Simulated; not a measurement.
System: Sn₇O₈.

```
Sn O
1.0
     5.35740   -0.00450   -0.00097
    -0.00450    5.35748   -0.00054
    -0.00207   -0.00122    9.08235
Sn O
7 8
Direct
  0.50000 0.50000 0.85932
  0.50000 0.99999 0.11901
  0.99998 0.50002 0.11902
  0.50016 0.50009 0.37594
  0.00019 0.00013 0.37660
  0.49984 0.99992 0.64789
  0.99987 0.49988 0.64791
  0.24832 0.75175 0.24796
  0.75181 0.24836 0.24795
  0.74174 0.74175 0.74952
  0.25810 0.25812 0.74958
  0.25779 0.74207 0.75025
  0.74205 0.25780 0.75028
  0.75183 0.75188 0.24768
  0.24829 0.24822 0.24763
```

Space group Cmm2 (the run itself found P1); a generated structure, not necessarily the stable one.

These are results of an electronic-structure code, DFT PBEsol, scalar-relativistic, plane waves, PAW, not measurements.

> Predict the valence pseudo-density and electron localisation function between the atoms.

Sn–O (2.11 Å): ρ is about 0.6 e/Å³ halfway; the ELF peaks at about 0.80 in the valence shell of O, 0.6 Å from its nucleus, and is about 0.25 at the midpoint (no shared electron pair shows on this line).
Sn–O (2.23 Å): ρ is about 0.47 e/Å³ halfway; the ELF peaks at about 0.85 in the valence shell of O, 0.6 Å from its nucleus, and is about 0.20 at the midpoint: no shared electron pair shows on this line.

> Does the calculation give a band gap?

It is metallic or semimetallic at this level of theory: no gap opens.

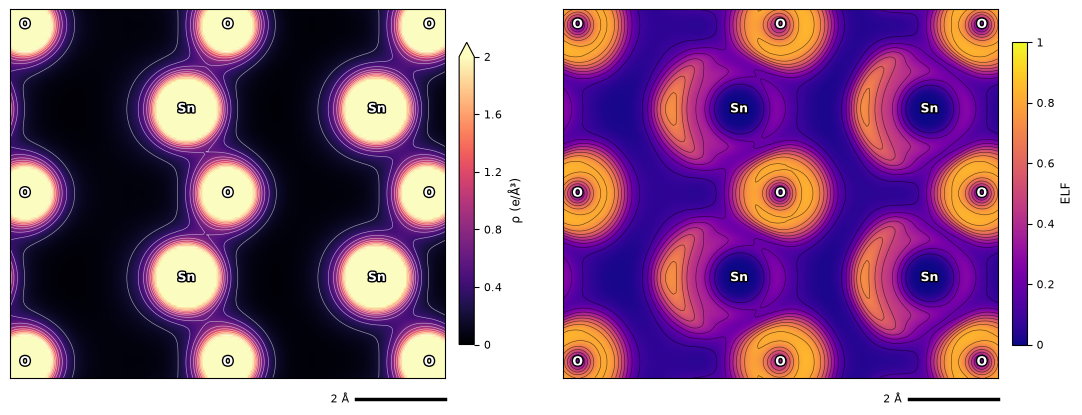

Computed valence pseudo-density and electron localisation function on the (110) plane of the standardised cell, in this order. 

In a PAW calculation such maps are meaningful between the atoms, not at the nuclei.

The PBEsol single point behind this (15 atoms in its input) needed 32 s on 4 threads of Intel Xeon 6975P-C (Granite Rapids), with a peak memory of 1.5 GiB. The command was `dft run input.yaml --threads 4 --pin off --max-ram 9216MiB --backend cpu --events-out ev --progress --plain --runs-dir out`. The host was shared, and the program was a development build.
